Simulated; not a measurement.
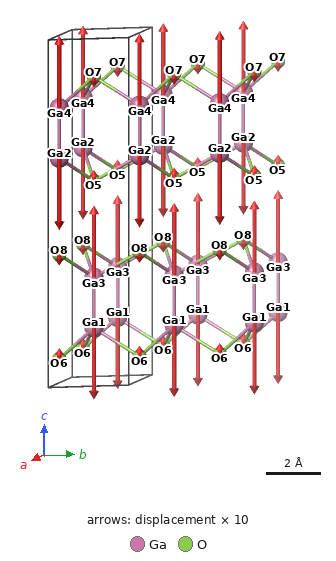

This is a relaxation of solid GaO (a generated structure, set up in P6_3/mmc) (coarse preliminary run). The starting structure is drawn; red arrows show the displacements (the part carried along by the change of the cell is left out), magnified 10 times.

Style: ball-and-stick. Shown: the cell of the calculation, repeated 2 × 3 × 1 with one cell outlined, slightly off an axis.

The calculation used an electronic-structure code, DFT PBE, scalar-relativistic, plane waves, PAW. Set-up: plane-wave cutoff 420 eV; k-point mesh 6 × 6 × 2; occupations gaussian; smearing width 0.1 eV; no spin polarisation; cell and atoms relaxed; force threshold 0.05 eV/Å; at most 80 steps.

### Atoms of which element are displaced furthest, and by how much?

Gallium: up to 0.27 Å, against 0.04 Å for oxygen.

### Describe the change and its energy.

The energy falls by 738 meV per atom in 6 accepted moves (8 points after the start). Largest force component: 13 eV/Å at the start, 0.0011 eV/Å at the end. Pressure: 11.15 GPa at the start and 0.28 GPa at the end. The line search rejected the trial step at point 6 of the run, counted from 0. At 1 point the geometry stayed and the basis and grid were re-selected for the new cell (energy shift of 2.8 meV per atom at most each time). The largest moves relative to the cell, 0.27 Å, are those of Ga1, Ga2, Ga3 and Ga4. Ga3 goes along +c. Largest moves by element: Ga 0.27 Å, O 0.04 Å. Cell: a = b 3.074 → 3.107 Å (+1.1 %), c 13.077 → 13.439 Å (+2.8 %). Volume +5.0 %. Near-neighbour distances that change, for instance: Ga1–Ga3 1.909 → 2.503 Å, Ga1–O6 2.041 → 1.934 Å. Bond angles that change, for instance: Ga1–O6–Ga1 97.7° → 106.9°, O6–Ga1–O6 97.7° → 106.9°, Ga3–Ga1–O6 119.6° → 112.0°. The space group stays P6_3/mmc (No. 194).

Limits of the set-up: without a dispersion correction the spacing of layers or molecules that only dispersion holds together is unreliable.

Run time: a run of the PBE cell relaxation behind this (8 atoms in its input) took 26 s of wall time on 2 threads of Arm Neoverse V2, with a peak memory of 0.42 GiB. Command: `dft run input.yaml --threads 2 --pin off --max-ram 6144MiB --backend cpu --events-out ev --progress --plain --runs-dir out`. The host was shared with other jobs. The program was a development build.
